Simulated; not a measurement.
Structure (in its standard cell), the geometry relaxed with DFT, PBE, plane waves (420 eV) with PAW, scalar-relativistic; the starting structure was generated, so it need not be a known form of this composition:

```cif
data_structure
_symmetry_space_group_name_H-M 'P 1'
_symmetry_Int_Tables_number 1
_cell_length_a 4.5062
_cell_length_b 4.5062
_cell_length_c 2.6732
_cell_angle_alpha 90.000
_cell_angle_beta 90.000
_cell_angle_gamma 120.000
_cell_volume 47.01
loop_
_atom_site_label
_atom_site_type_symbol
_atom_site_fract_x
_atom_site_fract_y
_atom_site_fract_z
_atom_site_occupancy
Pd1 Pd 0.00000 0.00000 0.00000 1
Pd2 Pd 0.33333 0.66667 0.50000 1
Pd3 Pd 0.66667 0.33333 0.50000 1
```

> Predict the [100] zone-axis pattern (200 kV, kinematic, B = 1 Å²).

The spots form a rectangular net whose two shortest vectors correspond to d = 3.90 Å and 2.67 Å, 90.0° apart. They are 0 1 0 (itself too weak to see) and 0 0 1. The pattern has symmetry 2mm. Reflections such as 0 1 0, 0 2 0, 0 1 -2 are allowed by the space group alone, but for these atoms absent or too weak to see.

Strongest reflections with d > 0.80 Å, one of each family (|F|² from tabulated Gaussian fits of the electron scattering factors, times a small damping for the curvature of the Ewald sphere):

```tsv
hkl	d (Å)	I (strongest = 100)
0 1 1	2.205	100
0 0 2	1.337	77
0 3 0	1.301	71
0 2 1	1.576	52
0 0 1	2.673	33
0 3 2	0.932	23
```

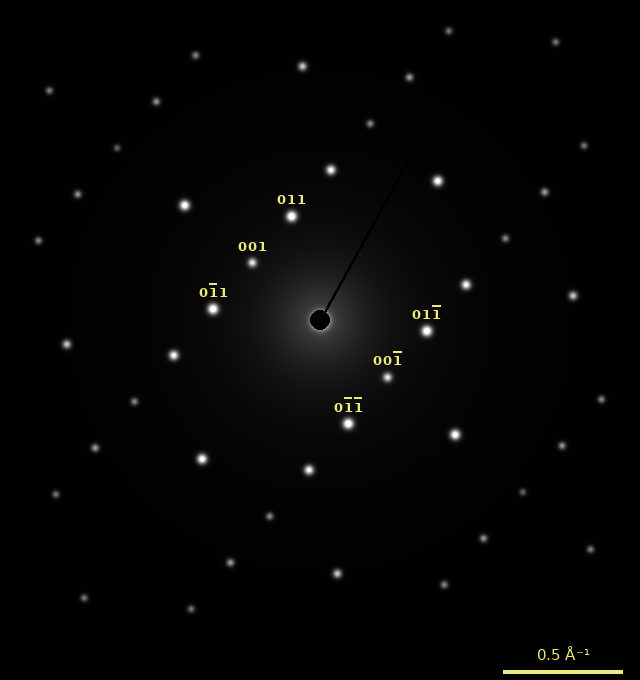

Calculated pattern, seen from the source side with [100] pointing towards the source.

Timing: the PBE relaxation behind this (3 atoms in its input) took 2.9 min (wall time) on one thread of Intel Xeon Platinum 8259CL (Skylake/Cascade Lake). Launch command: `dft run input.yaml --threads 1 --pin off --max-ram 3584MiB --backend cpu --events-out ev --progress --plain --runs-dir out`. The host was shared, so the time is rough. The program was a development build.
